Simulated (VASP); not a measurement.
**Energy of InP along a strain of the cell**

System: InP (I-4m2, 2 atoms in the cell).
Method: DFT, PBE, plane waves, PAW (VASP 6.6.1).

The 5 runs differ only in the geometry, by a strain of the cell at fixed fractional positions. Against run 3, the strain is εzz = η. The structure was built on a prototype by a generator. The geometry comes from this level: r2SCAN (a point of a series of strains).

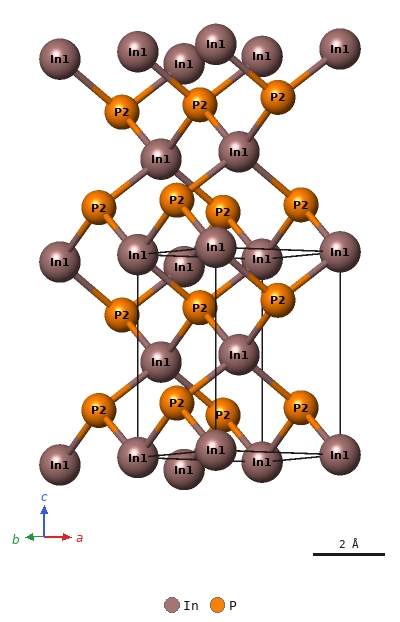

Figure 1. The structure of run 3 (ball-and-stick view of the cell 2 times as large as that of the calculation, set on its symmetry axes, repeated 1 × 2 × 2, seen at an oblique angle; atoms are numbered from 1 in the order of the input).

## INCAR of run 3
```
ENCUT = 520.000000
SIGMA = 0.020000
EDIFF = 1.00e-07
GGA = PE
PREC = Accurate
IBRION = -1
ISIF = 2
ISMEAR = -1
NBANDS = 16
NELM = 120
NSW = 0
LASPH = .TRUE.
LCHARG = .FALSE.
LWAVE = .FALSE.
LREAL = .FALSE.
```

## KPOINTS of run 3
```
KPOINTS created by Atomic Simulation Environment
0
Gamma
8 8 8
0 0 0
```

## KPOINTS_OPT of run 3
```
special points
6
Reciprocal
0.0000000000 0.0000000000 0.0000000000 1
-0.5000000000 -0.5000000000 0.0000000000 1
-0.3750000000 -0.3750000000 0.2500000000 1
-0.3750000000 0.0000000000 0.3750000000 1
0.0000000000 0.0000000000 0.5000000000 1
-0.5000000000 -0.2500000000 0.2500000000 1
```

## POSCAR of run 3
```
In P
 1.0000000000000000
     0.0000000000000000    2.9537876347999998    2.8947118821000002
     2.9537876347999998    0.0000000000000000    2.8947118821000002
     2.9537876347999998    2.9537876347999998    0.0000000000000000
 In  P
   1   1
Cartesian
  0.0000000000000000  0.0000000000000000  0.0000000000000000
  1.4768938173999999  1.4768938173999999  1.4473559410500001
```

Command:
```bash
mpirun -np 1 vasp_std
```

Lattice vectors (Å) and fractional positions of run 3:
```
   0.000000    2.953788    2.894712
   2.953788    0.000000    2.894712
   2.953788    2.953788    0.000000
In  0.000000  0.000000  0.000000
P   0.250000  0.250000  0.250000
```

Run 2 differs from it as follows:
```diff
-     0.0000000000000000    2.9537876347999998    2.8947118821000002
-     2.9537876347999998    0.0000000000000000    2.8947118821000002
+     0.0000000000000000    2.9537876347999998    2.8651740058000001
+     2.9537876347999998    0.0000000000000000    2.8651740058000001
-  1.4768938173999999  1.4768938173999999  1.4473559410500001
+  1.4768938173999999  1.4768938173999999  1.4325870029000001
```

## Results, with one run withheld

| run | strain parameter η (%) | free energy per atom, from the lowest run given (meV) | pressure (GPa) |
| --- | --- | --- | --- |
| 1 | −2.0408 | 24.91 | 4.55 |
| 2 | −1.0204 | ? | ? |
| 3 | 0.0000 | 10.24 | 3.01 |
| 4 | 1.0204 | 5.30 | 2.29 |
| 5 | 3.0612 | 0.00 | 0.95 |

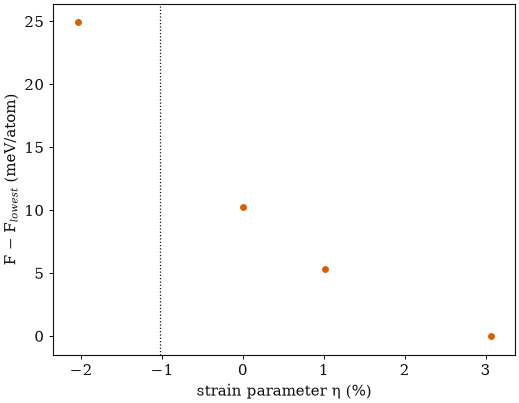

Figure 2. Free energy per atom of the runs given; the dotted line marks run 2.

Fit the runs given and predict run 2.

A quadratic polynomial in the coordinate, fitted to the 4 runs given, misses them by at most 0.02 meV per atom. With x = η − 0.5102, it reads F = 7.5748 − 4.8808 x + 0.74992 x² (meV per atom). At run 2 it gives 16.80 meV per atom, and the run itself gives 16.78. The fit has no minimum inside this range.

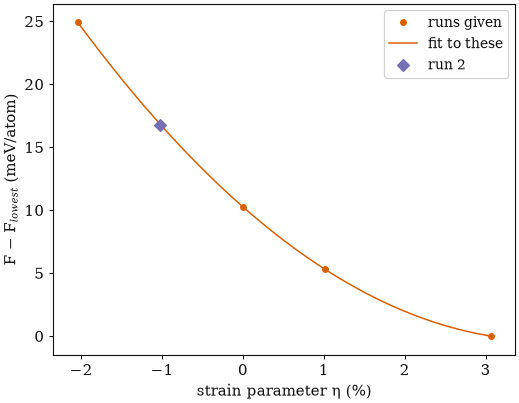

Figure 3. The fit and the withheld run.

## OSZICAR and lines of OUTCAR (run 2)
```
N       E                     dE             d eps       ncg     rms          rms(c)
DAV:   1     0.111521016082E+03    0.11152E+03   -0.83312E+03  1888   0.124E+03
DAV:   2    -0.125921495732E+01   -0.11278E+03   -0.10804E+03  2096   0.297E+02
DAV:   3    -0.859214491872E+01   -0.73329E+01   -0.72904E+01  2456   0.747E+01
DAV:   4    -0.878652819123E+01   -0.19438E+00   -0.19433E+00  2408   0.131E+01
DAV:   5    -0.879542208391E+01   -0.88939E-02   -0.88938E-02  2808   0.238E+00    0.575E+00
DAV:   6    -0.839873448239E+01    0.39669E+00   -0.62256E-01  3064   0.130E+01    0.346E+00
DAV:   7    -0.836847427630E+01    0.30260E-01   -0.16382E-01  2760   0.325E+00    0.127E+00
[...]
       N       E                     dE             ncg
DAV:   1     0.253784025026E+04   -0.28475E+04      192
DAV:   2     0.188203791094E+04   -0.65580E+03      224
DAV:   3     0.183844716187E+04   -0.43591E+02      272
DAV:   4     0.183737304258E+04   -0.10741E+01      240
DAV:   5     0.183730381133E+04   -0.69231E-01      304
DAV:   6     0.183730305343E+04   -0.75790E-03      256
DAV:   7     0.183730301329E+04   -0.40148E-04      288
DAV:   8     0.183730301298E+04   -0.30229E-06      240
DAV:   9     0.183730301298E+04   -0.52651E-08      208
[... from OUTCAR:]
   NELECT =      18.0000    total number of electrons
 E-fermi :   5.6823
  free  energy   TOTEN  =        -8.3696303117 eV
  energy  without entropy=       -8.3696303115  energy(sigma->0) =       -8.36963031
```

Time and hardware: 5 timed runs behind this (PBE single point; inputs of 2 atoms) took 33 to 44 s of wall time each (median 43 s), on one MPI rank of Intel Xeon Platinum 8488C. The hosts were shared with other jobs, which can slow a run.
